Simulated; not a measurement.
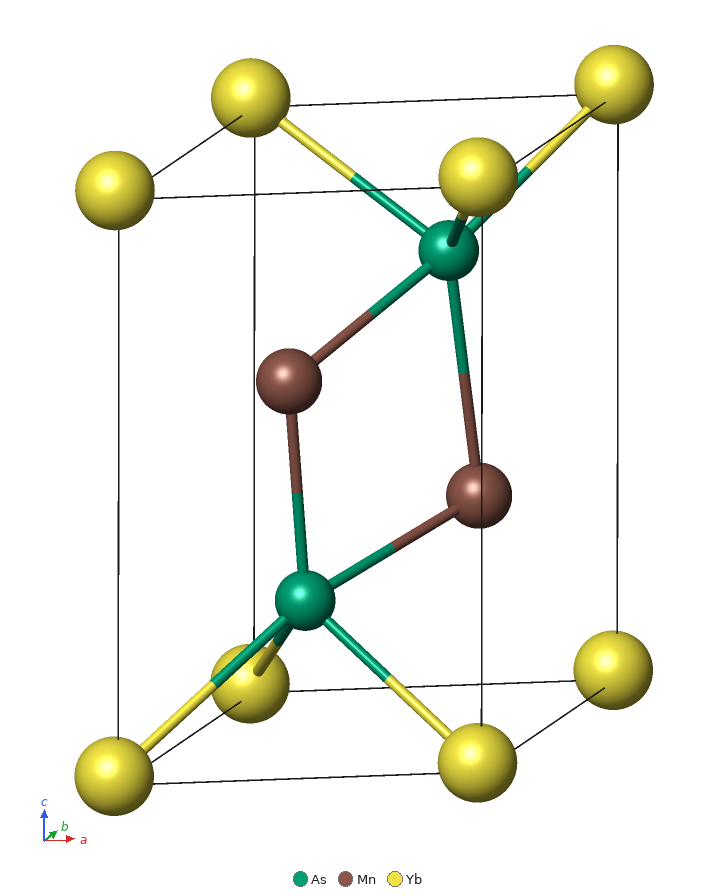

A ball-and-stick rendering, viewed slightly off an axis. The lines enclose the cell (the run's own, in a reduced setting); boundary atoms appear with their images.

```cif
data_structure
_symmetry_space_group_name_H-M 'P 1'
_symmetry_Int_Tables_number 1
_cell_length_a 4.2378
_cell_length_b 4.2559
_cell_length_c 7.0190
_cell_angle_alpha 89.797
_cell_angle_beta 89.982
_cell_angle_gamma 60.295
_cell_volume 109.96
loop_
_atom_site_label
_atom_site_type_symbol
_atom_site_fract_x
_atom_site_fract_y
_atom_site_fract_z
_atom_site_occupancy
As1 As 0.65389 0.68024 0.79058 1
As2 As 0.38651 0.34176 0.25268 1
Mn1 Mn 0.71777 0.73569 0.36189 1
Mn2 Mn 0.35289 0.31120 0.63239 1
Yb1 Yb 0.98259 0.01728 0.01316 1
```

Calculation details: DFT, PAW plane waves, PBE+U; an energy cutoff of 420 eV, k-points about 0.34 Å⁻¹ apart, Fermi-Dirac smearing of 0.1 eV, U_eff = 2.05 eV on Mn d, U_eff = 5.85 eV on Yb f, collinear spins.

> Give the magnetic order and the moments.

In the lowest state found: antiferromagnetic (within this cell). Site moments: 1 Mn +4.2 μB and 1 Mn −4.0 μB. The net spin moment of the whole cell is 0.0 μB.

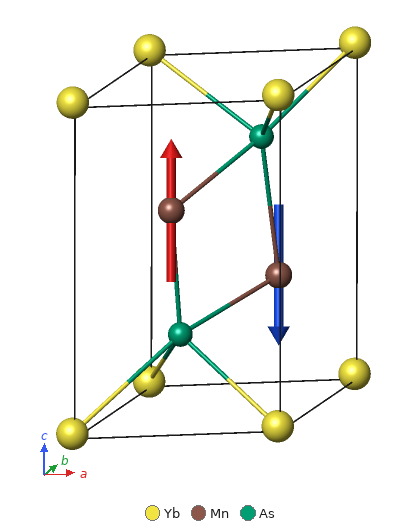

Arrows are the site magnetic moments above 0.25 μB (those induced on non-metal atoms are left out); longer means larger, and red and blue are up and down (without spin-orbit coupling the axis itself is arbitrary).

Provenance: a known structure type with the cell strained and the atoms shaken on purpose; not relaxed. A calculation with the program used it as input.

At this level of theory the cell isn't at rest (force components up to 1.7 eV/Å), so its distances can differ from those at equilibrium, the more so the softer the solid, and its magnetic state may change on relaxation.

Timing: the run behind this (5 atoms in its input) needed 81 s of wall time on one thread (processor not recorded). The program was a development build.
